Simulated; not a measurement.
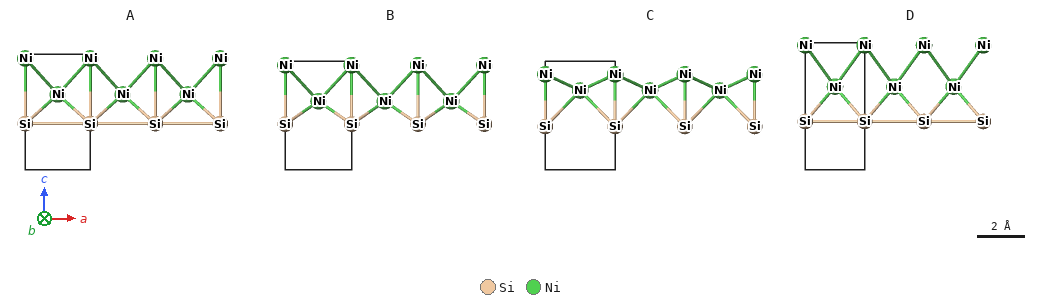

4 geometries from one relaxation of crystalline SiNi₂ (a generated structure, set up in P4mm) (coarse preliminary run), in shuffled order. The picture is a ball-and-stick view of the cell of the calculation, repeated 3 × 1 × 1 with one cell outlined, seen along the b axis.

Level of theory: DFT PBE, scalar-relativistic, plane waves, PAW. (plane-wave cutoff 420 eV; k-point mesh 6 × 6 × 4; occupations gaussian; smearing width 0.1 eV; collinear spin; cell and atoms relaxed; force threshold 0.04 eV/Å; at most 70 steps)

Q: Order the frames from highest to lowest energy.

A: C, B, A, D. They are steps 0, 3, 5, 12, at +540 meV per atom, +169 meV per atom, +82.1 meV per atom relative to the last. The largest move relative to the cell is that of a Ni atom, 0.54 Å along +c. By element the largest moves are Ni 0.54 Å, Si 0.11 Å. The volume changes by −15.1 %, with a = b 3.016 → 2.565 Å (−15.0 %), c 4.683 → 5.497 Å (+17.4 %). Among the contacts that change: Ni–Si 2.255 → 3.294 Å, Si–Si 3.016 → 2.565 Å, Ni–Ni 2.245 → 2.546 Å, Ni–Si 2.639 → 2.358 Å. Near contacts open, among them: Ni–Si (2.26 → 3.29 Å). Among the angles between lasting bonds that change: Ni–Ni–Ni 143.6° → 90.9°, Si–Ni–Ni 108.2° → 134.6°, Ni–Ni–Ni 84.4° → 60.5°. The space group stays P4mm (No. 99). The energy falls by 540 meV per atom in 10 accepted moves (12 points after the start). Largest force component: 2.5 eV/Å at the start, 0.012 eV/Å at the end. Pressure: 2.43 GPa at the start and 0.18 GPa at the end. At 2 points the geometry stayed and the basis and grid were re-selected for the new cell (energy shift of 5.1 meV per atom at most each time). The program noted that the starting moments weren't kept.

Run time: the PBE cell relaxation behind this (3 atoms in its input) took 51 s of wall time on one thread of AMD EPYC 9R45 (Zen 5), with a peak memory of 0.41 GiB. The command was `dft run input.yaml --threads 1 --pin off --max-ram 2560MiB --backend cpu --events-out ev --progress --plain --runs-dir out`. The host was shared, so the time is rough. The program was a development build.
